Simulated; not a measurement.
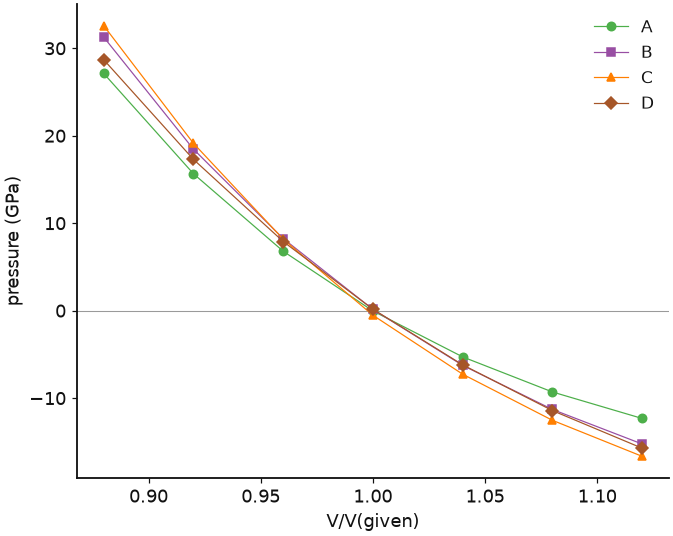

The plot gives the computed pressure against V/V(given), with one curve for each element, for Co, Ni, Pd and V (all in space group Im-3m (No. 229)). The labels are replaced by letters.

Computed with an electronic-structure code: plane-wave DFT, scalar-relativistic PAW made under PBE with cores redone for the functional, no dispersion; the given relaxed cell is scaled uniformly, energy at zero smearing counts from the unscaled cell, pressure at the given Fermi-Dirac smearing is positive in compression. Level: revPBE, spin-polarised.

- wave cutoff: 420 eV
- smearing width: 0.05 eV

### Which letter stands for which compound?

A: Pd; B: Ni; C: Co; D: V.

Limits of the calculation: search for a lower magnetic state is off (Pd, Ni, Co).

Timing: 28 timed runs behind this (revPBE equation of state) needed 1.3 to 15 s of wall time each (median 3.8 s), on 2 to 4 threads of Arm Neoverse V1 (where recorded). Some hosts were shared, so the times are rough. The program was a development build.
